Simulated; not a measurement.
The input:

```
crystal:
  lattice:
    - [5.286768, 0.0, 0.0]
    - [0.0, 5.286768, 0.0]
    - [0.0, 0.0, 5.286768]
  atoms:
    - { symbol: Ge, position: [0.0, 0.0, 0.0] }
    - { symbol: Cl, position: [0.25, 0.25, 0.25] }
    - { symbol: Cl, position: [0.75, 0.75, 0.25] }
    - { symbol: Cl, position: [0.25, 0.75, 0.75] }
    - { symbol: Cl, position: [0.75, 0.25, 0.75] }
  symmetry: { tolerance: 0.0003 }
kpoints:
  mp_grid: { grid: [5, 5, 5], shift: [0, 0, 0] }
  band_path:
    path:
      - [0.0, 0.0, 0.0]
      - [0.0, 0.5, 0.0]
      - [0.5, 0.5, 0.0]
      - [0.0, 0.0, 0.0]
      - [0.5, 0.5, 0.5]
      - [0.0, 0.5, 0.0]
      - [0.5, 0.5, 0.5]
      - [0.5, 0.5, 0.0]
    npoints: 20
magnetization:
  spin_polarized: false
scf:
  occupations: { method: fermi_dirac }
  lower_state_search: "off"
  max_iter: 200
hamiltonian:
  pseudopotentials: { kind: paw }
  xc: pbe
basis:
  ecutwfc: 420
  fft_grid_basis: typed
output:
  forces: true
  stress: true
  eigenvalues: true
  bader: true
  populations: true
  elf: true
  write_potential: true
  volumetric_format: npy
  dos:
    e_range: [-12, 8]
    de: 0.05
    projected: { site_lists: { Cl: [Cl], Ge: [Ge] } }
checkpoint:
  read: saved_state
```

Command:
```bash
dft run input.yaml --threads 1 --pin off --max-ram 2560MiB --backend cpu --events-out ev --progress --plain --runs-dir out
```

What does the calculation give for the electronic structure? The path is Γ–X–M–Γ–R–X–R–M.

The material is gapped. The gap along this path is 1.76 eV, from the valence-band top at M to the conduction-band bottom at Γ; the smallest direct gap, at Γ, is only slightly larger at 1.81 eV. The top valence level at M is a single band, not degenerate (spin aside). The next level lies only 0.14 eV lower. The top valence band spans 0.2 eV and the lowest conduction band 0.9 eV. The direct gaps are 2.94 eV at X, 2.71 eV at M and 1.81 eV at R.

The structure was built from a prototype or by substitution, so it need not be a known phase. The atoms aren't at rest in this cell (largest force 1.8 eV/Å), so the relaxed material can differ.

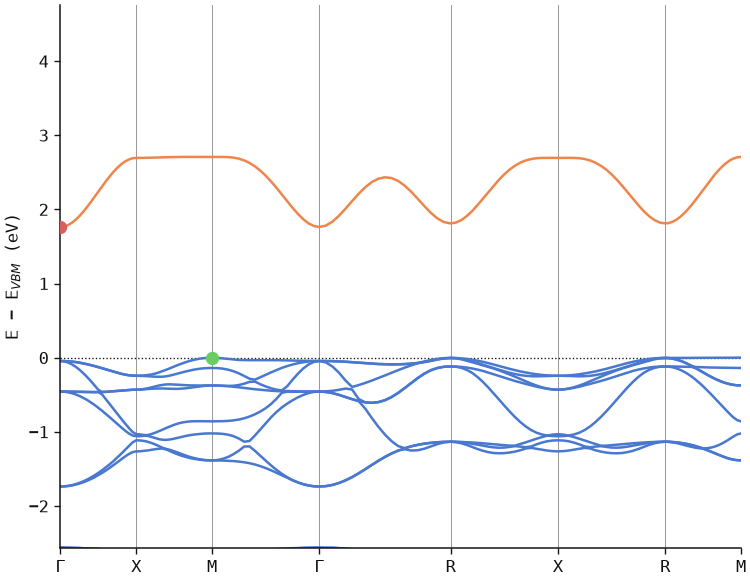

Band structure. Energies are counted from the top of the valence band. The path runs straight from each named point to the next.

Cost: the run behind this (5 atoms in its input) took 58 s (wall time) on one thread of AMD EPYC 7R13 (Zen 3). The host was shared, so the time is rough. The program was a development build.
